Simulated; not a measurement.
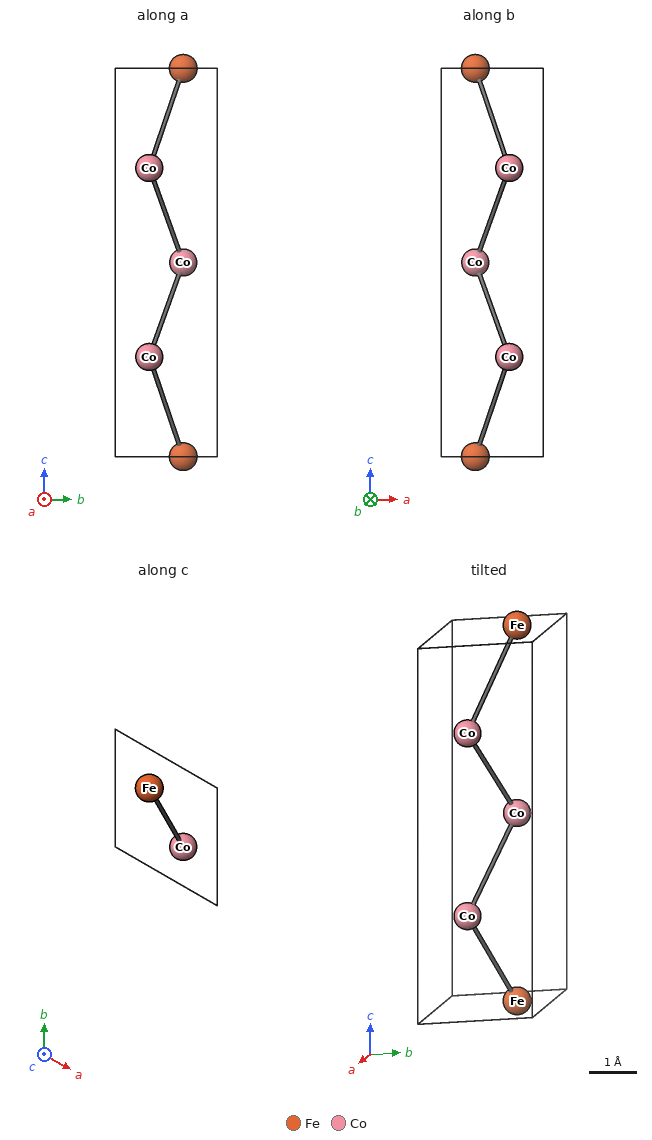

A ball-and-stick rendering, viewed along the a axis, along the b axis, along the c axis and slightly off an axis. The conventional unit cell is drawn as a box.

Lattice parameters: a = 2.5427 Å, b = 2.5427 Å, c = 8.3964 Å, α = 90.000°, β = 90.000°, γ = 120.000°.

> Reconstruct the structure as a CIF with its space group and independent sites, with free fractional coordinates to two decimals.

```cif
data_structure
_symmetry_space_group_name_H-M 'P -6 m 2'
_symmetry_Int_Tables_number 187
_cell_length_a 2.5427
_cell_length_b 2.5427
_cell_length_c 8.3964
_cell_angle_alpha 90.000
_cell_angle_beta 90.000
_cell_angle_gamma 120.000
_cell_volume 47.01
loop_
_atom_site_label
_atom_site_type_symbol
_atom_site_symmetry_multiplicity
_atom_site_Wyckoff_symbol
_atom_site_fract_x
_atom_site_fract_y
_atom_site_fract_z
_atom_site_occupancy
Fe1 Fe 1 c 0.3333 0.6667 0.00 1
Co1 Co 1 d 0.3333 0.6667 0.50 1
Co2 Co 2 i 0.6667 0.3333 0.26 1
```

The initial geometry was a structure type filled with these elements by a generator (whether the compound takes this form wasn't checked). It was relaxed at fixed volume with DFT PBE, scalar-relativistic, plane waves, PAW.

At this level of theory the cell isn't at rest (stretched, at -10 GPa), so its distances can differ from those at equilibrium, the more so the softer the solid.

Timing: the PBE fixed-volume relaxation behind this (4 atoms in its input) took 3 min on 4 threads of Intel Xeon at 2.7 GHz, with a peak memory of 1.4 GiB. Launch command: `dft run input.yaml --threads 4 --pin off --max-ram 8192MiB --backend cpu --events-out ev --progress --plain --runs-dir out`. The host was shared with other jobs. The program was a development build.
